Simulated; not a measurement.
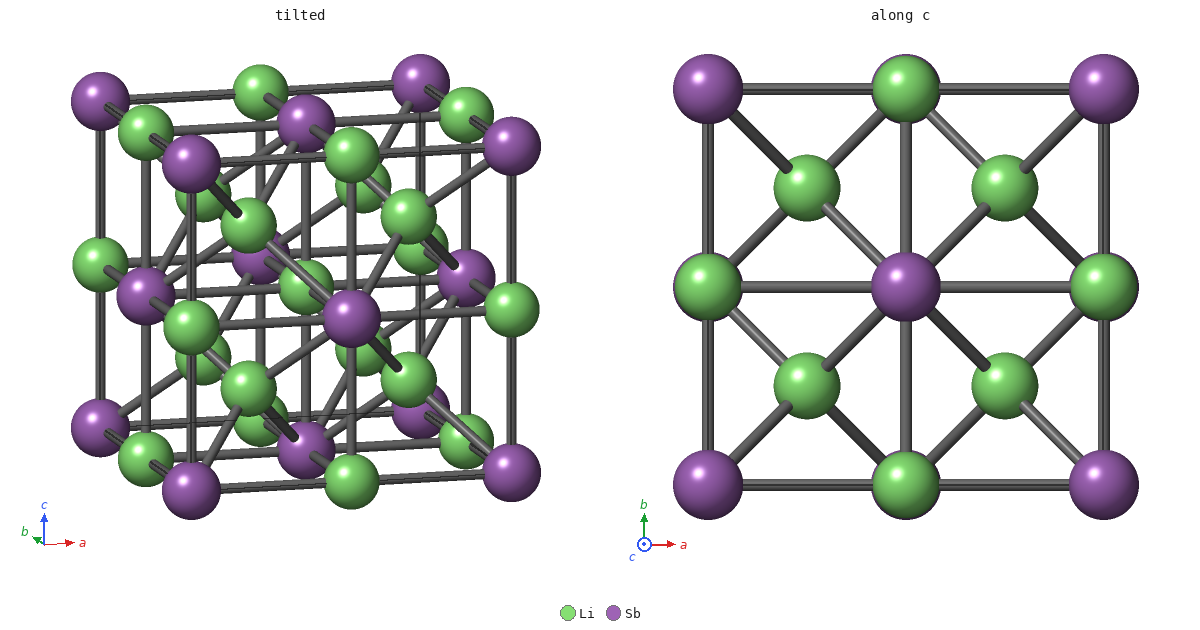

We look at a ball-and-stick model of the crystal slightly off an axis and along the c axis. The parallelepiped is the conventional unit cell.

Li₃Sb, D0₃ (BiF₃ or Fe₃Al type), space group Fm-3m (No. 225), a = 6.543 Å, b = 6.543 Å, c = 6.543 Å, α = 90.00°, β = 90.00°, γ = 90.00°. Origin of the cell: a structure type filled with these elements by a generator (whether the compound takes this form wasn't checked). Earlier steps of the study, as a rule a relaxation of our own, may have changed the cell and positions, so they can lie some per cent off the listed ones. It was run through an electronic-structure code as a DFT input.

This one geometry was computed with an electronic-structure code (DFT, plane waves, PAW) at six levels of theory: HSE06, r2SCAN, PBE, PBE with spin-orbit coupling, LC-wPBE and PBE0. It was relaxed beforehand with r2SCAN.

**How does the band gap change with the level of theory?**

PBE with spin-orbit coupling: a gap of 0.52 eV, indirect; PBE: a gap of 0.71 eV, indirect; r2SCAN: a gap of 1.10 eV, indirect; HSE06: a gap of 1.19 eV, indirect; PBE0: a gap of 1.79 eV, indirect; LC-wPBE: a gap of 5.02 eV, indirect.

**Collect the results in a table.**

| level | cutoff (eV) | k-mesh of the run's cell | gap (eV) | pressure (GPa) |
| --- | --- | --- | --- | --- |
| HSE06 | 420 | 6×6×6 | 1.19 | -0.5 |
| r2SCAN | 500 | 8×8×8 | 1.10 | 0.0 |
| PBE | 420 | 8×8×8 | 0.71 | 0.1 |
| PBE with spin-orbit coupling | 420 | 8×8×8 | 0.52 | 0.1 |
| LC-wPBE | 420 | 6×6×6 | 5.02 | -1.4 |
| PBE0 | 420 | 6×6×6 | 1.79 | -0.4 |

Gaps are taken on the k-mesh, the band path or extra points of each run.

Run times: 6 timed runs behind this (inputs of 4 atoms) took 2.2 to 99 s of wall time each (median 30 s), on 2 threads of Arm Neoverse V1. For example: PBE band structure, 2.2 s; r2SCAN single point, 3.8 s; LC-wPBE single point, 50 s; PBE0 single point, 97 s; HSE06 single point, 99 s. Launch command: `dft run input.yaml --threads 2 --pin off --max-ram 2211MiB --backend cpu --events-out ev --progress --plain --runs-dir out`. This isn't a like-for-like benchmark. The hosts were shared, so the times are rough. The program was a development build.
